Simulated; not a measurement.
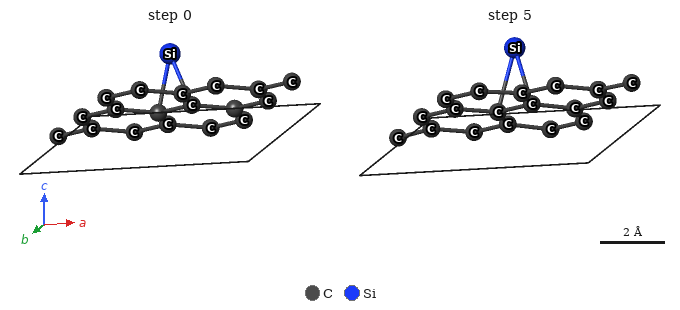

The structure of a slab of composition SiC₁₈ before (left) and after (right) a relaxation, at one scale.

Style: ball-and-stick. Shown: the cell of the calculation, outlined in the plane, without the vacuum (origin shifted), from a free direction.

It is Si on graphene monolayer, set down by a guess. The run was meant to prepare an end point of a later path (adatom hop) calculation, from a guessed geometry; whether the relaxed structure still is that end point isn't judged here.

Method: DFT PBEsol, scalar-relativistic, plane waves, PAW.

Input file:
```yaml
crystal:
  lattice:
    - [7.398, 0.0, 0.0]
    - [-3.699, 6.406856, 0.0]
    - [0.0, 0.0, 13.0]
  atoms:
    - { symbol: C, position: [0.0, 0.0, 0.0769231] }
    - { symbol: C, position: [0.2222222, 0.1111111, 0.0769231] }
    - { symbol: C, position: [0.0, 0.3333333, 0.0769231] }
    - { symbol: C, position: [0.2222222, 0.4444444, 0.0769231] }
    - { symbol: C, position: [0.0, 0.6666667, 0.0769231] }
    - { symbol: C, position: [0.2222222, 0.7777778, 0.0769231] }
    - { symbol: C, position: [0.3333333, 0.0, 0.0769231] }
    - { symbol: C, position: [0.5555556, 0.1111111, 0.0769231] }
    - { symbol: C, position: [0.3333333, 0.3333333, 0.0769231] }
    - { symbol: C, position: [0.5555556, 0.4444444, 0.0769231] }
    - { symbol: C, position: [0.3333333, 0.6666667, 0.0769231] }
    - { symbol: C, position: [0.5555556, 0.7777778, 0.0769231] }
    - { symbol: C, position: [0.6666667, 0.0, 0.0769231] }
    - { symbol: C, position: [0.8888889, 0.1111111, 0.0769231] }
    - { symbol: C, position: [0.6666667, 0.3333333, 0.0769231] }
    - { symbol: C, position: [0.8888889, 0.4444444, 0.0769231] }
    - { symbol: C, position: [0.6666667, 0.6666667, 0.0769231] }
    - { symbol: C, position: [0.8888889, 0.7777778, 0.0769231] }
    - { symbol: Si, position: [0.9175446, 0.3738767, 0.2146154], spin: 1.0 }
magnetization:
  spin_polarized: true
basis:
  ecutwfc: 420.0
kpoints:
  mp_grid: { grid: [2, 2, 1] }
hamiltonian:
  xc: pbesol
scf:
  occupations: { method: fermi_dirac, width: 0.05 }
  lower_state_search: "off"
relax:
  f_tol: 0.03
  max_steps: 60
  adjacent_minimum: "off"
```

Run as
```bash
dft run input.yaml --threads 2 --pin off --max-ram 5120MiB --backend cpu --events-out ev --progress --plain --runs-dir out
```

Describe what moved and what it gained.

The largest move relative to the structure's centre is that of Si19, 0.26 Å at 37° to the normal (+c side). Largest moves by element: Si 0.26 Å, C 0.05 Å. The cell stays as it was. Some distances before and after: C16–Si19 1.906 → 2.100 Å, C3–Si19 1.962 → 2.100 Å, C3–C16 1.424 → 1.448 Å, C15–C16 1.424 → 1.436 Å. Bond angles that change, for instance: C4–C3–Si19 105.6° → 100.7°, C15–C16–Si19 95.5° → 100.4°, C16–C3–Si19 66.3° → 69.8°. Over 5 geometry steps the energy falls by 0.279 eV per cell of the calculation. The largest force component goes from 2.5 to 0.0035 eV/Å.

Limits of the set-up: the k-point mesh may be coarse for a cell with partly filled bands; the periodic images lie only 7.4 Å apart, so the values are limited by the cell's size.

Time and hardware: the PBEsol relaxation behind this (19 atoms in its input) took 1.7 min of wall time on 2 threads of Intel Xeon Platinum 8259CL (Skylake/Cascade Lake), with a peak memory of 1 GiB. The host was shared with other jobs. The program was a development build.
